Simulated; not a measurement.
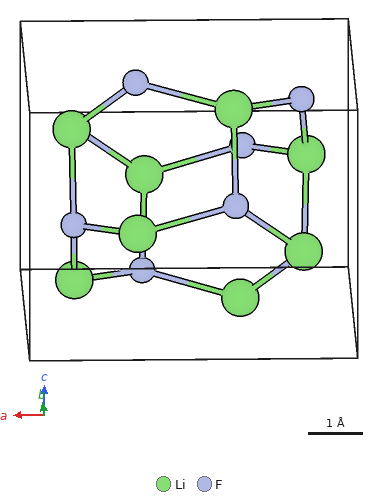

Phonons of crystalline LiF (a generated structure), space group I4cm (No. 108), at the zone centre. A ball-and-stick model of the conventional cell (2 times the calculation's cell), seen from a free direction. Lengths and directions refer to the drawn axes.

Theory: DFT PBE, scalar-relativistic, plane waves, PAW.

Input
```yaml
crystal:
  lattice:
    - [-3.0918810875, 3.0918810875, 2.4341825524]
    - [3.0918810875, -3.0918810875, 2.4341825524]
    - [3.0918810875, 3.0918810875, -2.4341825524]
  atoms:
    - { symbol: Li, position: [0.4521944181, 0.659659232, 0.5] }
    - { symbol: Li, position: [0.159659232, 0.9521944181, 0.5] }
    - { symbol: Li, position: [0.9521944181, 0.4521944181, 0.7925351861] }
    - { symbol: Li, position: [0.659659232, 0.159659232, 0.2074648139] }
    - { symbol: F, position: [0.3470563194, 0.8470563194, 0.8059662889] }
    - { symbol: F, position: [0.0410900305, 0.5410900305, 0.1940337111] }
    - { symbol: F, position: [0.8470563194, 0.0410900305, 0.5] }
    - { symbol: F, position: [0.5410900305, 0.3470563194, 0.5] }
basis:
  ecutwfc: 420
kpoints:
  mp_grid: { grid: [6, 6, 6] }
hamiltonian:
  xc: pbe
scf:
  occupations: { method: fixed }
output:
  eigenvalues: true
phonons:
  method: dfpt
  dielectric: true
  rigid_motions: translations
  eigenvectors: true
  qmesh: [2, 2, 2]
  temperatures: { t_max: 1000, t_step: 100 }
  qpath:
    path:
      - [[0.0, 0.0, 0.0], [-0.5, 0.5, 0.0], [-0.5, 0.5, 0.5], [0.0, 0.0, 0.0], [-0.40495327, -0.40495327, 0.40495327]]
      - [[-0.59504673, 0.40495327, 0.59504673], [-0.5, 0.5, 0.5]]
      - [[-0.5, 0.5, 0.0], [-0.75, 0.25, 0.25], [-0.5, 0.0, 0.5], [0.0, 0.0, 0.0]]
    npoints: 8
```

Launched with:
```bash
dft run input.yaml --threads 1 --pin off --max-ram 2560MiB --backend cpu --events-out ev --progress --plain --runs-dir out
```

Frequencies are those without the non-analytic (LO–TO) term.

**Which optical modes does it have, at what frequencies, and is it stable there?**

The calculation's cell holds 8 atoms, so there are 21 optical modes, in 16 levels. The optical modes span 2B₁ + 2A₂ + 5E + 4B₂ + 3A₁. No level is unstable.

```tsv
level	symmetry	frequency (cm⁻¹)	activity
1	B₁	163	Raman-active
2	A₂	174	silent
3	E	261	infrared- and Raman-active
4	B₂	272	Raman-active
5	E	277	infrared- and Raman-active
6	B₁	299	Raman-active
7	A₂	314	silent
8	A₁	343	infrared- and Raman-active
9	B₂	360	Raman-active
10	A₁	378	infrared- and Raman-active
11	E	390	infrared- and Raman-active
12	E	413	infrared- and Raman-active
13	B₂	441	Raman-active
14	E	478	infrared- and Raman-active
15	A₁	550	infrared- and Raman-active
16	B₂	570	Raman-active
```

The displacement patterns (one member of each degenerate set), 6 of the levels:

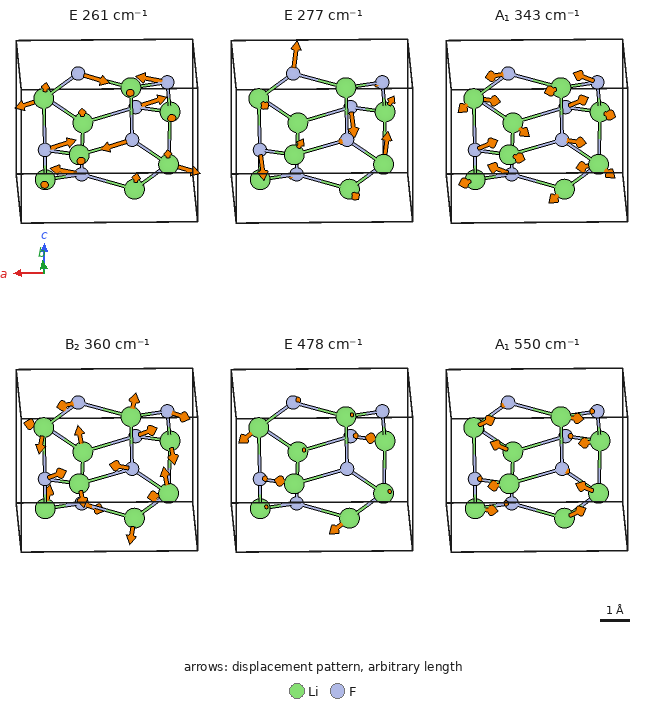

The PBE phonon run behind this took 17 min (wall time) on one thread of Arm Neoverse V1, with a peak memory of 1.3 GiB. The host was shared, so the time is rough. The program was a development build.
